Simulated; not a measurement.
Here is a crystal structure:

```
Cr
1.0
     4.48761    0.00000    0.00000
     0.00000    4.48761    0.00000
     0.00000    0.00000    4.48761
Cr
8
Direct
  0.50000 0.50000 0.50000
  0.00000 0.00000 0.00000
  0.25000 0.00000 0.50000
  0.50000 0.25000 0.00000
  0.50000 0.75000 0.00000
  0.75000 0.00000 0.50000
  0.00000 0.50000 0.75000
  0.00000 0.50000 0.25000
```

Before looking at a picture, describe the arrangement of atoms.

Answer. The element is chromium. Space group: Pm-3n (No. 223). Lattice: primitive cubic. Among the common structure types it is β-tungsten (A15) type. The cell holds eight atoms. Within bonding distance, the neighbour counts come to Cr 6 to 12 (mean 7.5). Some metal-metal contacts may not be counted.

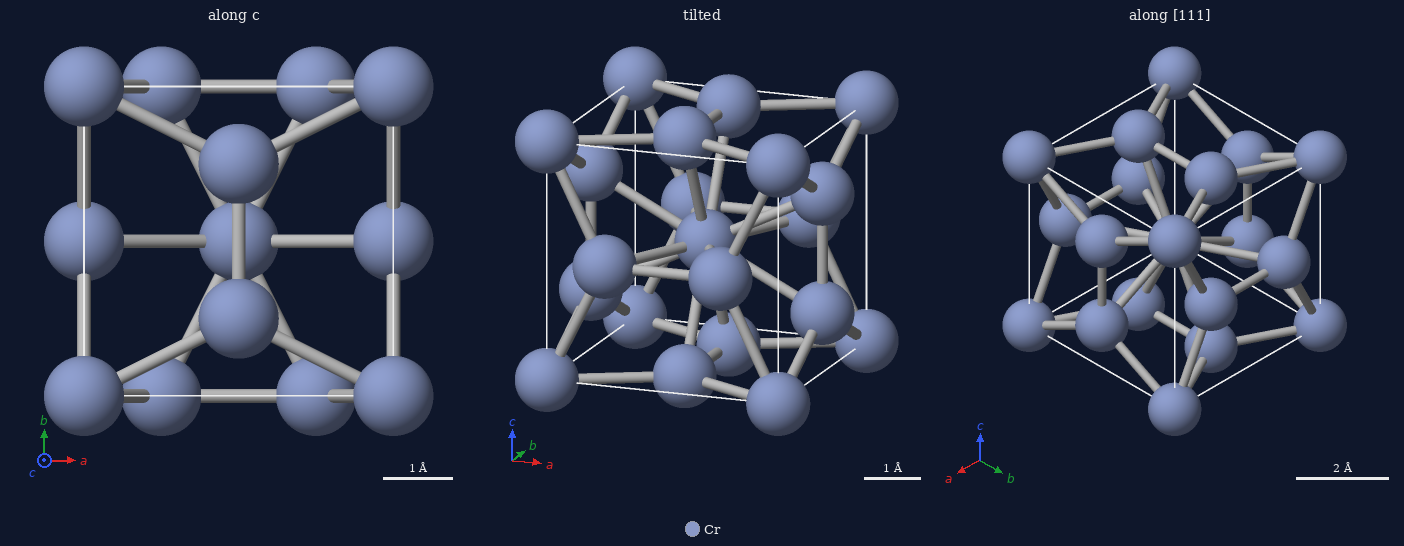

We look at a ball-and-stick model of the crystal along the c axis, slightly off an axis and along [111]. Lines trace the edges of the conventional unit cell. Colours: chromium light blue.

The structure was taken from a textbook structure type filled with this element (whether it is the usual form wasn't checked). This is the structure after a relaxation with DFT PBEsol, scalar-relativistic, plane waves, PAW.

The PBEsol cell relaxation behind this (8 atoms in its input) needed 25 s of wall time on one thread (processor not recorded). The program was a development build.
